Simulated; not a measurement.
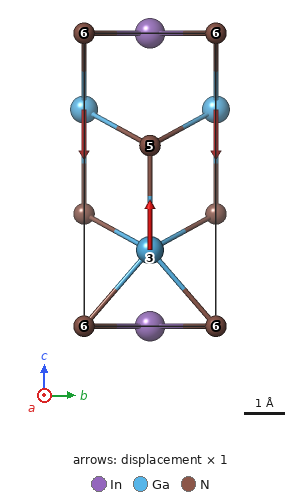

This is a relaxation of solid InGa₂N₃ (a generated structure, set up in P-4m2) (coarse preliminary run). The starting structure is drawn; red arrows show the displacements (the part carried along by the change of the cell is left out), at their true length.

A ball-and-stick model of the cell of the calculation, seen along the a axis.

Method: DFT PBE, scalar-relativistic, plane waves, PAW. Set-up: plane-wave cutoff 420 eV; k-point mesh 6 × 6 × 4; occupations gaussian; smearing width 0.1 eV; collinear spin; cell and atoms relaxed; force threshold 0.04 eV/Å; at most 70 steps.

Atoms of which element are displaced furthest, and by how much?

Answer. Gallium: up to 1.29 Å, against 0.03 Å for nitrogen.

What happened in the run?

Answer. The energy falls by 1211 meV per atom in 13 accepted moves (16 points after the start). Largest force component: 5 eV/Å at the start, 0.003 eV/Å at the end. The pressure goes from −4.45 to 0.07 GPa. At 3 points the geometry stayed and the basis and grid were re-selected for the new cell (energy shift of 11.2 meV per atom at most each time). The largest moves relative to the cell, 1.29 Å, are those of Ga atoms. Largest moves by element: Ga 1.29 Å, N 0.03 Å. In stays in place. The drawn cell changes as follows: a = b 3.352 → 3.016 Å (−10.0 %), c 7.445 → 9.581 Å (+28.7 %); the volume changes by +4.2 %. Among the contacts that change: Ga–In 2.561 → 4.073 Å, Ga–N 2.561 → 4.073 Å, Ga–N 2.653 → 2.094 Å, Ga–N 2.542 → 2.134 Å. The space group stays P-4m2 (No. 115). The program noted that the starting moments weren't kept. Cost: 6.9 min on 1 thread of AMD EPYC 7R43 64-Core Processor (Zen 3), with other jobs on the host, peak memory 0.47 GiB.
